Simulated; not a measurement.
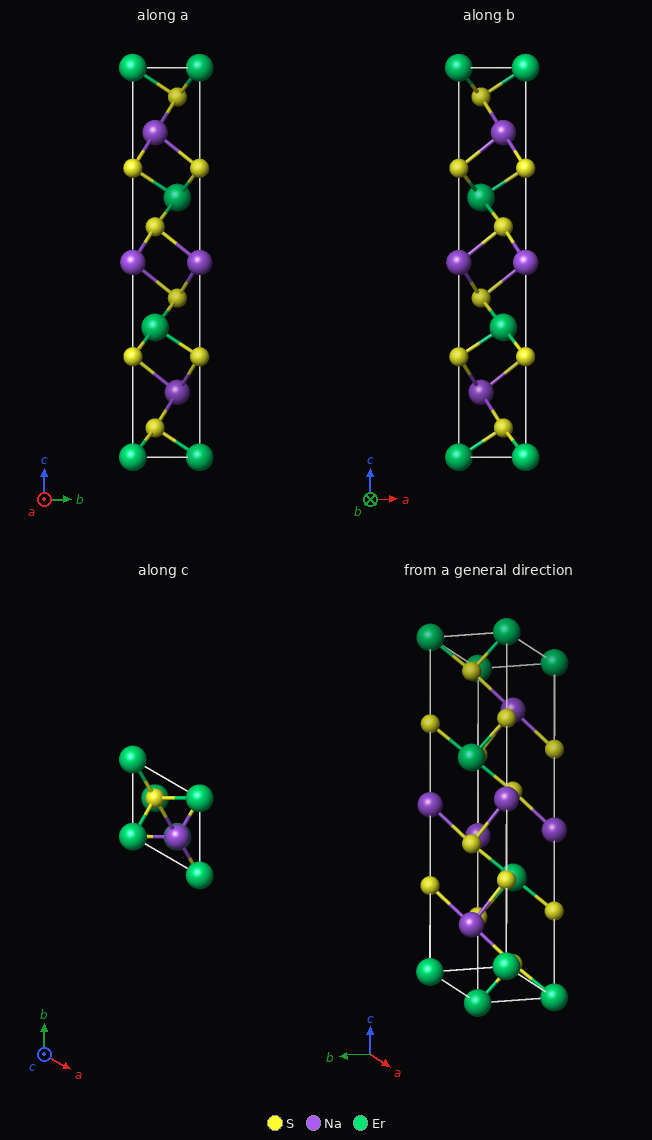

The crystal in a ball-and-stick representation, seen along the a axis, along the b axis, along the c axis and from a general direction. The outline marks the drawn cell (a repeat of the simulation cell).

> What ratio of elements does the structure have?

NaErS2. The cell holds 3 Na, 3 Er, 6 S, counting shared atoms by their share.

> In how many dimensions do the bonds extend?

With all bonds counted the structure is a three-dimensional framework. Leaving out the bonds to Na, what remains is ErS2 layers parallel to (001).

> Which ideal structure underlies this cell?

Strictly the space group is C2/m (No. 12, within 0.01 Å). It is a distorted form of a rhombohedral (trigonal R) structure, space group R-3m (No. 166) within 0.25 Å: α-NaFeO₂ type.

It goes back to a structure type known for this compound. Earlier steps of the study, as a rule a relaxation of our own, may have changed the cell and positions, so they can lie some per cent off the listed ones. It went into a calculation with the program.

Time and hardware: the PBE+U single point behind this (4 atoms in its input) needed 19 s of wall time on 4 threads of Arm Neoverse V2, with a peak memory of 1 GiB. The host was shared with other jobs. The program was a development build.
